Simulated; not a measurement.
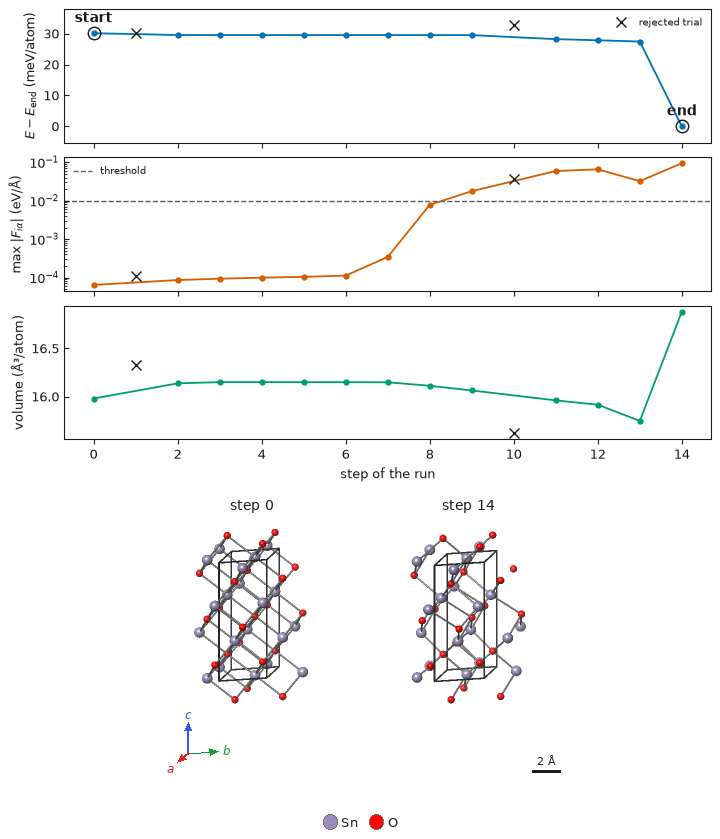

First and last geometry of a relaxation of a crystal of SnO (built on the HgS-154 type type), with the history of the run. A ball-and-stick model of the cell of the calculation, seen slightly off an axis.

Method: DFT, r2SCAN+rVV10, plane waves, PAW.

Input file:
```yaml
crystal:
  lattice:
    - [3.5614259536, 0.0, 0.0]
    - [-1.7807129768, 3.0842853495, 0.0]
    - [0.0, 0.0, 8.7287758018]
  atoms:
    - { symbol: Sn, position: [0.3333742599, 0.0, 0.6666666667] }
    - { symbol: Sn, position: [0.6666257401, 0.6666257401, 0.0] }
    - { symbol: Sn, position: [0.0, 0.3333742599, 0.3333333333] }
    - { symbol: O, position: [0.3333400788, 0.0, 0.1666666667] }
    - { symbol: O, position: [0.6666599212, 0.6666599212, 0.5] }
    - { symbol: O, position: [0.0, 0.3333400788, 0.8333333333] }
kpoints:
  mp_grid: { grid: [12, 12, 4] }
hamiltonian:
  xc: r2scan
  dispersion: rvv10
scf:
  occupations: { method: fermi_dirac, width: 0.03 }
relax:
  f_tol: 0.01
  cell: {}
  max_steps: 120
output:
  write_density: true
  write_potential: true
  elf: true
  volumetric_format: npy
```

Command:
```bash
dft run input.yaml --threads 2 --pin off --max-ram 2211MiB --backend cpu --events-out ev --progress --plain --runs-dir out
```

Question: Did the run converge, and what did it change?

Answer: The run was cut off at its time limit before the relaxation converged, so the last structure is only a point on the way. The largest moves relative to the cell, 0.53 Å, are those of Sn1, Sn2 and Sn3. Sn3 goes along +b. O stays in place. Cell: a = b 3.561 → 3.696 Å (+3.8 %), c 8.729 → 8.563 Å (−1.9 %). Volume +5.6 %. Near-neighbour distances that change, for instance: Sn1–O5 2.519 → 2.969 Å, Sn1–O5 (another image) 2.519 → 2.219 Å, Sn1–O5 (another image) 2.519 → 2.619 Å. Bond angles that change, for instance: O4–Sn2–O6 90.0° → 106.9°, Sn2–O4–Sn3 180.0° → 166.3°. The space group (tolerance 0.01 Å) goes from Fm-3m (No. 225) to P3_221 (No. 154). The energy falls by 30.1 meV per atom in 12 accepted moves (14 points after the start). Pressure: 1.16 GPa at the start and 1.04 GPa at the end. The line search rejected the trial steps at points 1, 10 of the run, counted from 0. Cost: 12 min on 2 threads of Intel(R) Xeon(R) Processor @ 2.50GHz (Skylake/Cascade Lake), with other jobs on the host, peak memory 0.83 GiB.
